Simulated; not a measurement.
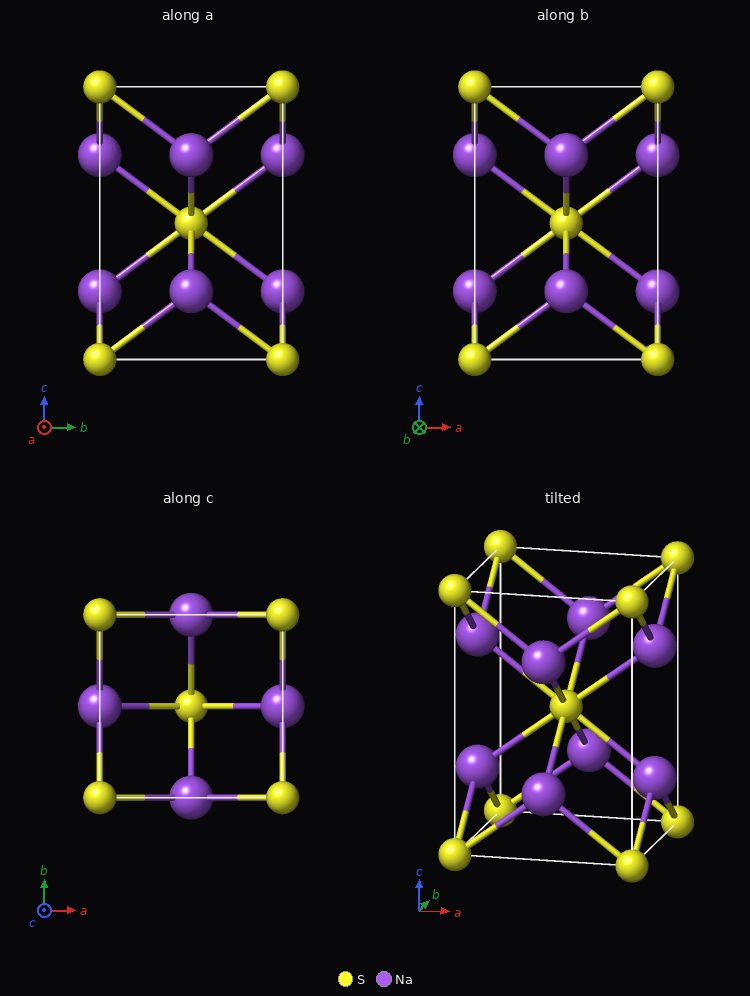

The image is a ball-and-stick drawing of a crystal, viewed along the a axis, along the b axis, along the c axis and slightly off an axis. The wireframe shows the conventional unit cell.

Lattice parameters: a = 4.604 Å, b = 4.604 Å, c = 6.862 Å, α = 90.00°, β = 90.00°, γ = 90.00°.

### Write down what is shown as a table of Wyckoff sites.

Space group I4/mmm (No. 139).
```json
{"atom": "S", "site": "2a", "x": "0.0000", "y": "0.0000", "z": "0.0000"}
{"atom": "Na", "site": "4d", "x": "0.0000", "y": "0.5000", "z": "0.2500"}
```

The structure was taken from a structure type filled with these elements by a generator (whether the compound takes this form wasn't checked). The cell was then strained or its atoms displaced on purpose. An electronic-structure calculation with the program was run on it.

Cost: the PBE single point behind this (3 atoms in its input) took 1.2 s of wall time on 4 threads (processor not recorded). The program was a development build.
